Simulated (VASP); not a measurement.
## NbN: geometry relaxation (part 1 of 2)

The run: geometry relaxation of NbN (Fm-3m, 2 atoms in the cell). Method and program: Kohn-Sham DFT of a periodic cell, r2SCAN with rVV10, VASP PAW PBE potentials, recommended, no spin polarisation (VASP 6.6.1).

The structure was built on a prototype by a generator; it need not be a known phase. It belongs to a series of runs on one base structure; here: ladder = r2scan-rvv10.

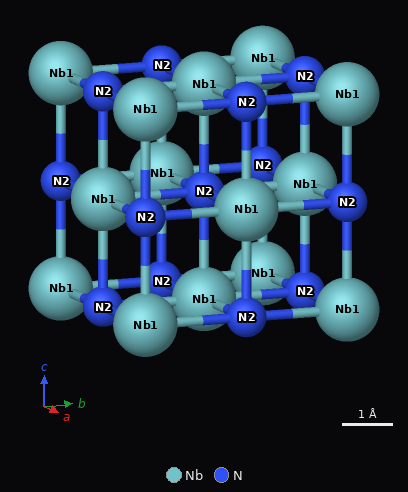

Figure 1. The structure as given in the input (ball-and-stick view of the cell 4 times as large as that of the calculation, set on its symmetry axes, seen slightly off an axis; atoms are numbered from 1 in the order of the input). Near neighbours in the crystal (not all of them lie inside the picture): Nb has 6 N at 2.19 Å; N has 6 Nb at 2.19 Å.

### INCAR
```
SYSTEM = NbN
ALGO = Normal
BPARAM = 11.95
CPARAM = 0.0093
EDIFF = 1E-6
EDIFFG = -0.005
ENCUT = 600
IBRION = 2
ISIF = 3
ISMEAR = 1
IVDW_NL = 2
LASPH = .TRUE.
LCHARG = .FALSE.
LMIXTAU = .TRUE.
LREAL = .FALSE.
LUSE_VDW = .TRUE.
LWAVE = .FALSE.
METAGGA = R2SCAN
NELM = 120
NSW = 60
PREC = Accurate
SIGMA = 0.1
```

### KPOINTS
```
k-points
0
G
  16 16 16
  0 0 0
```

### POSCAR
```
NbN
1.0
    0.0000000000      2.1950000000      2.1950000000
    2.1950000000      0.0000000000      2.1950000000
    2.1950000000      2.1950000000      0.0000000000
Nb N
1 1
Direct
    0.0000000000      0.0000000000      0.0000000000
    0.5000000000      0.5000000000      0.5000000000
```

Run on 1 thread of Intel Xeon (Granite Rapids), 64 GiB of memory available, shared host.

Command:
```bash
cat potpaw_PBE.64/Nb_sv/POTCAR potpaw_PBE.64/N/POTCAR > POTCAR
mpirun -np 1 vasp_std > vasp.out
```

### OSZICAR
```
N       E                     dE             d eps       ncg     rms          rms(c)
DAV:   1     0.173822506948E+03    0.17382E+03   -0.11607E+04  3770   0.167E+03
DAV:   2    -0.334723588043E+02   -0.20729E+03   -0.20021E+03  4254   0.555E+02
DAV:   3    -0.460662658199E+02   -0.12594E+02   -0.11978E+02  5450   0.115E+02
DAV:   4    -0.468860834972E+02   -0.81982E+00   -0.81617E+00  5783   0.286E+01
DAV:   5    -0.469148560304E+02   -0.28773E-01   -0.28723E-01  5632   0.421E+00    0.141E+01
DAV:   6    -0.351946622776E+02    0.11720E+02   -0.12153E+01  6309   0.469E+01    0.304E+00
DAV:   7    -0.360512824085E+02   -0.85662E+00   -0.59977E-01  4536   0.101E+01    0.210E+00
DAV:   8    -0.358649030084E+02    0.18638E+00   -0.37324E-01  4797   0.667E+00    0.101E+00
DAV:   9    -0.359876960994E+02   -0.12279E+00   -0.10485E-01  4155   0.362E+00    0.811E-01
DAV:  10    -0.359822360920E+02    0.54600E-02   -0.20426E-02  4947   0.132E+00    0.456E-01
DAV:  11    -0.359833816799E+02   -0.11456E-02   -0.21170E-02  5011   0.130E+00    0.320E-01
DAV:  12    -0.359829759417E+02    0.40574E-03   -0.49298E-03  4495   0.729E-01    0.578E-02
DAV:  13    -0.359831085787E+02   -0.13264E-03   -0.57369E-04  6309   0.250E-01    0.616E-02
DAV:  14    -0.359831387381E+02   -0.30159E-04   -0.12582E-05  4985   0.308E-02    0.583E-02
DAV:  15    -0.359830540274E+02    0.84711E-04   -0.20379E-04  5461   0.135E-01    0.145E-02
DAV:  16    -0.359830777677E+02   -0.23740E-04   -0.34624E-05  5219   0.737E-02    0.109E-02
DAV:  17    -0.359830787745E+02   -0.10068E-05   -0.84425E-07  2951   0.131E-02    0.519E-03
DAV:  18    -0.359830783141E+02    0.46045E-06   -0.43808E-07  2100   0.106E-02
   1 F= -.35983078E+02 E0= -.35982805E+02  d E =-.359831E+02
       N       E                     dE             d eps       ncg     rms          rms(c)
DAV:   1    -0.360775541941E+02   -0.94475E-01   -0.42413E+00  4150   0.315E+01    0.250E+00
DAV:   2    -0.359822097693E+02    0.95344E-01   -0.33962E-01  4996   0.812E+00    0.101E+00
DAV:   3    -0.359681514395E+02    0.14058E-01   -0.10017E-01  6552   0.398E+00    0.376E-01
DAV:   4    -0.359735145548E+02   -0.53631E-02   -0.73290E-03  4914   0.102E+00    0.218E-01
DAV:   5    -0.359745354951E+02   -0.10209E-02   -0.14022E-03  6286   0.364E-01    0.166E-01
DAV:   6    -0.359754806906E+02   -0.94520E-03   -0.25827E-03  6409   0.431E-01    0.781E-02
DAV:   7    -0.359753362256E+02    0.14447E-03   -0.38527E-04  5115   0.231E-01    0.537E-02
DAV:   8    -0.359753398611E+02   -0.36356E-05   -0.45200E-05  4970   0.704E-02    0.325E-02
DAV:   9    -0.359753381077E+02    0.17534E-05   -0.66815E-05  5875   0.760E-02    0.312E-03
DAV:  10    -0.359753415356E+02   -0.34280E-05   -0.85140E-06  6054   0.343E-02    0.513E-03
DAV:  11    -0.359753410223E+02    0.51330E-06   -0.34604E-07  1960   0.778E-03
   2 F= -.35975341E+02 E0= -.35975073E+02  d E =0.773729E-02
       N       E                     dE             d eps       ncg     rms          rms(c)
DAV:   1    -0.360348629543E+02   -0.59521E-01   -0.20074E+00  4045   0.216E+01    0.184E+00
DAV:   2    -0.359886648699E+02    0.46198E-01   -0.15032E-01  4772   0.556E+00    0.678E-01
DAV:   3    -0.359812818502E+02    0.73830E-02   -0.48084E-02  6535   0.276E+00    0.294E-01
DAV:   4    -0.359841724058E+02   -0.28906E-02   -0.32024E-03  4876   0.697E-01    0.182E-01
DAV:   5    -0.359847224803E+02   -0.55007E-03   -0.73883E-04  6138   0.233E-01    0.123E-01
DAV:   6    -0.359852145350E+02   -0.49205E-03   -0.12775E-03  6345   0.316E-01    0.543E-02
DAV:   7    -0.359851485523E+02    0.65983E-04   -0.22930E-04  4833   0.173E-01    0.387E-02
DAV:   8    -0.359851486590E+02   -0.10669E-06   -0.23466E-05  4724   0.562E-02    0.234E-02
DAV:   9    -0.359851466218E+02    0.20372E-05   -0.36710E-05  5500   0.521E-02    0.154E-03
DAV:  10    -0.359851477028E+02   -0.10810E-05   -0.37890E-06  4257   0.243E-02    0.289E-03
DAV:  11    -0.359851478579E+02   -0.15508E-06   -0.14021E-07  1900   0.537E-03
   3 F= -.35985148E+02 E0= -.35984877E+02  d E =-.206954E-02
```

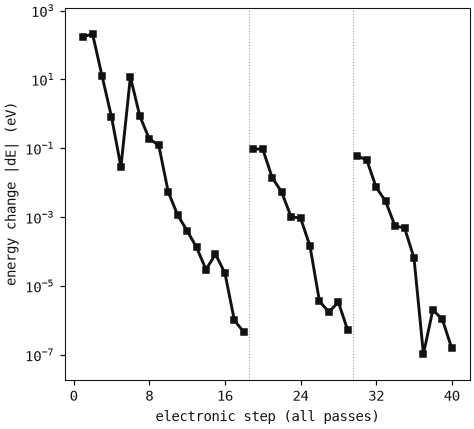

Figure 2. Convergence of the self-consistent field: energy change |dE| against the electronic step. Each stretch between dotted lines is the SCF of one geometry step of a relaxation. The 3 ionic steps take 11 to 18 electronic steps each. The density is held fixed in the first few steps, and dE rises again when its update begins.

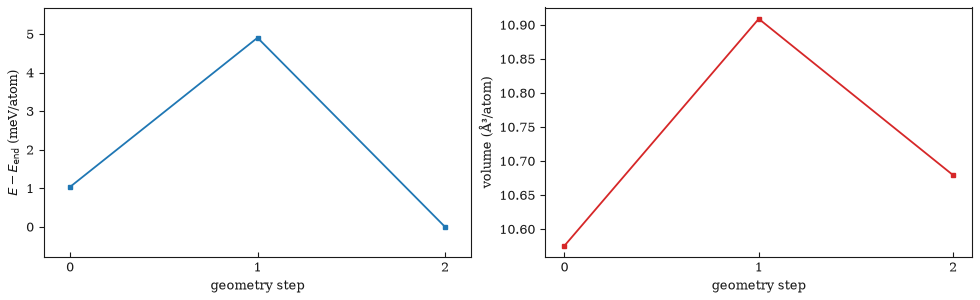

Figure 3. Progress of the relaxation, step by step (steps are counted from 0). The atoms keep their places relative to the cell (all moves are under 0.005 Å). After 2 geometry steps the energy has fallen by 1.0 meV per atom. All forces vanish by symmetry, so only the cell relaxes.

### Parts of OUTCAR
```
SYSTEM = NbN
   BPARAM = 11.95
   EDIFF = 1E-6
   EDIFFG = -0.005
   ENCUT = 600
   IBRION = 2
   ISIF = 3
   ISMEAR = 1
   IVDW_NL = 2
   LASPH = .TRUE.
   LREAL = .FALSE.
   METAGGA = R2SCAN
   NELM = 120
   NSW = 60
   PREC = Accurate

 ion  position               nearest neighbor table
   1  0.000  0.000  0.000-   2 2.19   2 2.19   2 2.19   2 2.19   2 2.19   2 2.19
   2  0.500  0.500  0.500-   1 2.19   1 2.19   1 2.19   1 2.19   1 2.19   1 2.19

  LATTYP: Found a face centered cubic cell.
 ALAT       =     4.3900000000

  Lattice vectors:

 A1 = (   0.0000000000,   2.1950000000,   2.1950000000)
 A2 = (   2.1950000000,   0.0000000000,   2.1950000000)
 A3 = (   2.1950000000,   2.1950000000,   0.0000000000)

Analysis of symmetry for initial positions (statically):
=====================================================================
 Subroutine PRICEL returns:
 Original cell was already a primitive cell.

 Routine SETGRP: Setting up the symmetry group for a
 face centered cubic supercell.

 Subroutine GETGRP returns: Found 48 space group operations
 (whereof 48 operations were pure point group operations)
 out of a pool of 48 trial point group operations.

The static configuration has the point symmetry O_h .

Analysis of symmetry for dynamics (positions and initial velocities):
=====================================================================
 Subroutine PRICEL returns:
 Original cell was already a primitive cell.

 Routine SETGRP: Setting up the symmetry group for a
 face centered cubic supercell.

 Subroutine GETGRP returns: Found 48 space group operations
 (whereof 48 operations were pure point group operations)
 out of a pool of 48 trial point group operations.

The dynamic configuration has the point symmetry O_h .

 Subroutine INISYM returns: Found 48 space group operations
 (whereof 48 operations are pure point group operations),
 and found     1 'primitive' translations

----------------------------------------------------------------------------------------

                                     Primitive cell

  volume of cell :      21.1511

  direct lattice vectors                    reciprocal lattice vectors
     0.000000000  2.195000000  2.195000000    -0.227790433  0.227790433  0.227790433
     2.195000000  0.000000000  2.195000000     0.227790433 -0.227790433  0.227790433
     2.195000000  2.195000000  0.000000000     0.227790433  0.227790433 -0.227790433

  length of vectors
     3.104198769  3.104198769  3.104198769     0.394544603  0.394544603  0.394544603

  position of ions in fractional coordinates (direct lattice)
     0.000000000  0.000000000  0.000000000
     0.500000000  0.500000000  0.500000000

  ion indices of the primitive-cell ions
   primitive index   ion index
                 1           1
                 2           2

----------------------------------------------------------------------------------------

 KPOINTS: k-points

Automatic generation of k-mesh.
 Grid dimensions read from file:
 generate k-points for:   16   16   16

 Generating k-lattice:

  Cartesian coordinates                     Fractional coordinates (reciprocal lattice)
    -0.014236902  0.014236902  0.014236902     0.062500000  0.000000000  0.000000000
     0.014236902 -0.014236902  0.014236902     0.000000000  0.062500000  0.000000000
     0.014236902  0.014236902 -0.014236902     0.000000000  0.000000000  0.062500000

  Length of vectors
     0.024659038  0.024659038  0.024659038

  Shift w.r.t. Gamma in fractional coordinates (k-lattice)
     0.000000000  0.000000000  0.000000000

 Subroutine IBZKPT returns following result:
 ===========================================

 Found    145 irreducible k-points:

 Following reciprocal coordinates:
            Coordinates               Weight
  0.000000  0.000000  0.000000      1.000000
  0.062500  0.000000  0.000000      8.000000
  0.125000  0.000000  0.000000      8.000000
  0.187500  0.000000  0.000000      8.000000
  0.250000  0.000000  0.000000      8.000000
  0.312500  0.000000  0.000000      8.000000
  0.375000  0.000000  0.000000      8.000000
  0.437500  0.000000  0.000000      8.000000
  0.500000  0.000000  0.000000      4.000000
  0.062500  0.062500  0.000000      6.000000
  0.125000  0.062500  0.000000     24.000000
  0.187500  0.062500  0.000000     24.000000
  0.250000  0.062500  0.000000     24.000000
  0.312500  0.062500  0.000000     24.000000
  0.375000  0.062500  0.000000     24.000000
  0.437500  0.062500  0.000000     24.000000
  0.500000  0.062500  0.000000     24.000000
 -0.437500  0.062500  0.000000     24.000000
 -0.375000  0.062500  0.000000     24.000000
 -0.312500  0.062500  0.000000     24.000000
 -0.250000  0.062500  0.000000     24.000000
 -0.187500  0.062500  0.000000     24.000000
 -0.125000  0.062500  0.000000     24.000000
 -0.062500  0.062500  0.000000     12.000000
 [... further k-points ...]
   k-points           NKPTS =    145   k-points in BZ     NKDIM =    145   number of bands    NBANDS=     13
   number of dos      NEDOS =    301   number of ions     NIONS =      2
   total plane-waves  NPLWV =  21952
   dimension x,y,z NGX =    28 NGY =   28 NGZ =   28
   dimension x,y,z NGXF=    56 NGYF=   56 NGZF=   56
   ions per type =               1   1
   NGX,Y,Z   is equivalent  to a cutoff of  15.00, 15.00, 15.00 a.u.
   NGXF,Y,Z  is equivalent  to a cutoff of  29.99, 29.99, 29.99 a.u.
 SYSTEM =  NbN
   PREC   = accura    normal or accurate (medium, high low for compatibility)
   ISTART =      0    job   : 0-new  1-cont  2-samecut
   ICHARG =      2    charge: 1-file 2-atom 10-const
   ISPIN  =      1    spin polarized calculation?
   LNONCOLLINEAR =      F non collinear calculations
   LSORBIT =      F    spin-orbit coupling
   LASPH  =      T    aspherical Exc in radial PAW
   ENCUT  =  600.0 eV  44.10 Ry    6.64 a.u.   6.20  6.20  6.20*2*pi/ulx,y,z
   NELM   =    120;   NELMIN=  2; NELMDL= -5     # of ELM steps
   EDIFF  = 0.1E-05   stopping-criterion for ELM
   LREAL  =      F    real-space projection
   EDIFFG = -.5E-02   stopping-criterion for IOM
   NSW    =     60    number of steps for IOM
   IBRION =      2    ionic relax: 0-MD 1-quasi-New 2-CG
   NFREE  =      1    steps in history (QN), initial steepest desc. (CG)
   ISIF   =      3    stress and relaxation
   ISYM   =      2    0-nonsym 1-usesym 2-fastsym
   POTIM  = 0.5000    time-step for ionic-motion
   TEBEG  =    0.0;   TEEND  =   0.0 temperature during run
   PSTRESS=    0.0 pullay stress
   NELECT =      18.0000    total number of electrons
   NUPDOWN=      -1.0000    fix difference up-down
   EMIN   =  10.00;   EMAX   =-10.00  energy-range for DOS
   EFERMI =   0.00;   METHOD = LEGACY
   ISMEAR =     1;   SIGMA  =   0.10  broadening in eV -4-tet -1-fermi 0-gaus
   EFERMI_NEDOS =   21; number of points for ismear=-14 and -15
   IALGO  =     38    algorithm
   IMIX   =      4    mixing-type and parameters
     AMIX     =   0.40;   BMIX     =  1.00
     AMIX_MAG =   1.60;   BMIX_MAG =  1.00
  volume/ion in A,a.u.               =      10.58        71.37
  Fermi-wavevector in a.u.,A,eV,Ry     =   1.551391  2.931703 32.746674  2.406813
  Thomas-Fermi vector in A             =   2.655917
   LORBIT       =      0    0 simple, 1 ext, 2 COOP (PROOUT), +10 PAW based schemes
   METAGGA = R2SCAN    functional components
   LHFCALC =     F    Hartree Fock is set to
   AEXX    =    0.0000 exact exchange contribution
```

Time and hardware: the VASP run behind this (2 atoms in its input) took 6.4 min on one MPI rank of Intel Xeon 6975P-C (Granite Rapids). The machine was shared with other jobs.
